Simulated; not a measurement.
System: wurtzite AlN, space group P6_3mc (No. 186), 4 atoms in the cell, relaxed with r2SCAN; unstrained, a = 3.107 Å, c = 4.979 Å (hexagonal axes). All lengths are scaled by the strain listed, and the atoms are relaxed again with r2SCAN. Points keep the names and reduced coordinates of the unstrained primitive cell. Level of theory: PBE, built-in PAW set, no spin polarisation, no spin-orbit coupling, 12×12×6 k mesh, 420 eV cutoff.

At 0 % the lowest conduction levels at the points plotted lie 4.23 eV (Γ), 5.06 eV (K), 5.33 eV (L) and 5.81 eV (M) above the valence top at Γ.

**How does each level move from −5 % to +4 %?**

Γ falls by 2.38 eV, K falls by 0.11 eV, L falls by 0.91 eV and M falls by 0.67 eV. Straight lines through the points have slopes of −265 at Γ, −12 at K, −101 at L and −73 at M (meV for each 1 % of strain). The points bend away from straight lines by up to 0.05 eV, so these are means over the range. Going by straight lines between the points, the lowest is the one at K up to about −3.2 % and the one at Γ beyond. With the valence top at Γ, the lowest of these transitions turns from indirect to direct near −3.2 %.

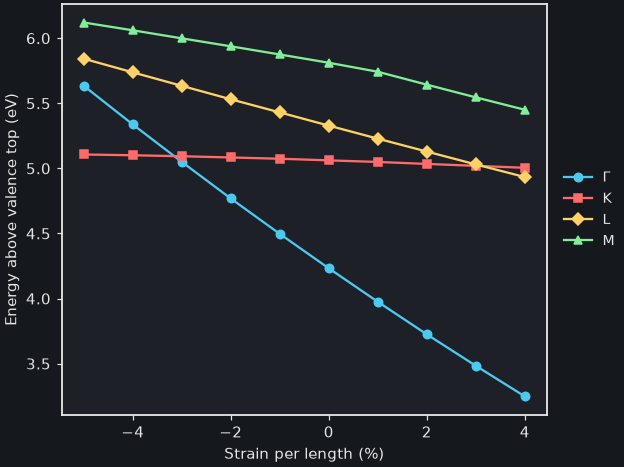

Lowest conduction level at each named k point, counted from the valence-band top at Γ. The names follow the standardised cell of this lattice; in reduced coordinates of the cell that was run, K is (0.333, 0.333, 0), L is (0.5, 0, 0.5) and M is (0.5, 0, 0).

| strain | Γ (eV) | K (eV) | L (eV) | M (eV) |
| --- | --- | --- | --- | --- |
| −5 % | 5.63 | 5.11 | 5.84 | 6.12 |
| −4 % | 5.34 | 5.10 | 5.74 | 6.06 |
| −3 % | 5.05 | 5.09 | 5.63 | 6.00 |
| −2 % | 4.77 | 5.08 | 5.53 | 5.94 |
| −1 % | 4.50 | 5.07 | 5.43 | 5.88 |
| 0 % | 4.23 | 5.06 | 5.33 | 5.81 |
| +1 % | 3.98 | 5.05 | 5.23 | 5.74 |
| +2 % | 3.73 | 5.03 | 5.13 | 5.64 |
| +3 % | 3.48 | 5.02 | 5.03 | 5.55 |
| +4 % | 3.25 | 5.00 | 4.93 | 5.45 |

LDA, GGA and most meta-GGA functionals understate gaps.

Run times: 10 timed runs behind this (PBE single point; inputs of 4 atoms) needed 1.5 to 2.1 s of wall time each (median 1.7 s), on 2 threads of various AMD EPYC and Intel Xeon processors. Launch command of the longest: `dft run input.yaml --threads 2 --pin off --max-ram 2211MiB --backend cpu --events-out ev --progress --plain --runs-dir out`. The hosts were shared, and the program was a development build.
